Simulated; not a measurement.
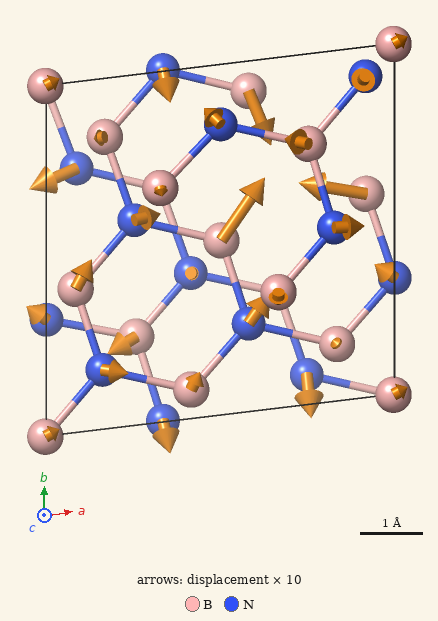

A relaxation of a crystal of B$_{12}$N$_{11}$ (a generated structure, set up in P1) (coarse preliminary run). The starting structure is drawn; orange arrows show the displacements (the part carried along by the change of the cell is left out), magnified 10 times.

The picture is a ball-and-stick view of the cell of the calculation, seen along the c axis.

Case: 1 of 12 N atoms taken out at random.

These are results of an electronic-structure code, DFT PBE+D3(BJ), scalar-relativistic, plane waves, PAW, not measurements.

Input file:
```yaml
crystal:
  lattice:
    - [-3.759170194, 3.6172632057, -3.294871001]
    - [3.759170194, 3.6172632057, -3.294871001]
    - [0.0, -1.4469052822, -6.589742002]
  atoms:
    - { symbol: B, position: [0.1680515648, 0.8328148084, 0.5029099855] }
    - { symbol: B, position: [0.5807373256, 0.9149037291, 0.254953958] }
    - { symbol: B, position: [0.8349623181, 0.1624587909, 0.5015475931] }
    - { symbol: B, position: [0.5027949528, 0.4976336384, 0.4976709247] }
    - { symbol: B, position: [0.2580656781, 0.252773469, 0.2454466285] }
    - { symbol: B, position: [0.9971752412, 0.9985515078, 0.0041489439] }
    - { symbol: B, position: [0.7533451994, 0.7429198164, 0.7519399447] }
    - { symbol: B, position: [0.666824743, 0.330629801, 0.0045041482] }
    - { symbol: B, position: [0.416143357, 0.0829208418, 0.7487018298] }
    - { symbol: B, position: [0.9189183245, 0.5805258367, 0.2489133605] }
    - { symbol: B, position: [0.3273580956, 0.6681662104, 0.0009978244] }
    - { symbol: B, position: [0.0840897835, 0.4095289091, 0.7521132257] }
    - { symbol: "N", position: [0.3350111102, 0.0035885809, 0.3308975087] }
    - { symbol: "N", position: [0.7481733741, 0.085045018, 0.0819545045] }
    - { symbol: "N", position: [0.0008032836, 0.3313606735, 0.3338855918] }
    - { symbol: "N", position: [0.4147918334, 0.4150946264, 0.0862373101] }
    - { symbol: "N", position: [0.1609216719, 0.1695440744, 0.8339456699] }
    - { symbol: "N", position: [0.9165898054, 0.9162837474, 0.5904992211] }
    - { symbol: "N", position: [0.8261086798, 0.4956214847, 0.8386618135] }
    - { symbol: "N", position: [0.5810569405, 0.2509311517, 0.5833748238] }
    - { symbol: "N", position: [0.0871057094, 0.7527176599, 0.079965328] }
    - { symbol: "N", position: [0.5009996446, 0.8287799491, 0.8362788013] }
    - { symbol: "N", position: [0.2524953461, 0.5853022121, 0.5846053127] }
  symmetry: { detect: false }
basis:
  ecutwfc: 420
kpoints:
  mp_grid: { grid: [3, 3, 2], shift: [0.0, 0.0, 0.5] }
hamiltonian:
  xc: pbe
  dispersion: d3bj
scf:
  occupations: { method: gaussian, width: 0.1 }
  lower_state_search: "off"
output:
  forces: true
  stress: true
  eigenvalues: true
relax:
  adjacent_minimum: "off"
  f_tol: 0.04
  max_steps: 50
  cell: { stress_tol: 0.3 }
```

Run as
```bash
dft run input.yaml --threads 4 --pin off --max-ram 9216MiB --backend cpu --events-out ev --progress --plain --runs-dir out
```

Q: Atoms of which element are displaced furthest, and by how much?

A: Boron: up to 0.12 Å, against 0.09 Å for nitrogen.

Q: What happened in the run?

A: The largest move relative to the cell is that of B4, 0.12 Å along [2 3 −2]. Largest moves by element: B 0.12 Å, N 0.09 Å. The volume changes by −2.5 %, with a 6.170 → 6.121 Å (−0.8 %), b 6.170 → 6.120 Å (−0.8 %), c 6.747 → 6.713 Å (−0.5 %), α 66.7° → 66.4°, β 66.7° → 66.4°, γ 75.1° → 75.0°. Among the contacts that change: B11–N21 1.396 → 1.459 Å, B12–N19 1.494 → 1.445 Å, B9–N17 1.480 → 1.431 Å, B12–N17 1.386 → 1.431 Å. Bond angles that change, for instance: N14–B6–N21 122.8° → 114.8°, B6–N21–B11 122.9° → 116.8°, N15–B10–N21 120.9° → 115.5°. The space group (tolerance 0.01 Å) goes from P1 (No. 1) to Cm (No. 8). After 4 accepted moves (5 points after the start) the energy has fallen by 0.847 eV per cell of the calculation. Largest force component: 2.8 eV/Å at the start, 0.01 eV/Å at the end. Pressure: −2.90 GPa at the start and −0.13 GPa at the end. The SCF was repeated once at an unchanged geometry on a basis and grid sized afresh for the cell, which shifted the energy by 16.3 meV per cell of the calculation at most.

Limits of the set-up: the k-point mesh may be coarse for a cell with partly filled bands.

Time and hardware: the PBE+D3(BJ) cell relaxation behind this (23 atoms in its input) took 18 s (wall time) on 4 threads of Intel Xeon Platinum 8488C (Sapphire Rapids), with a peak memory of 0.67 GiB. The host was shared, so the time is rough. The program was a development build.
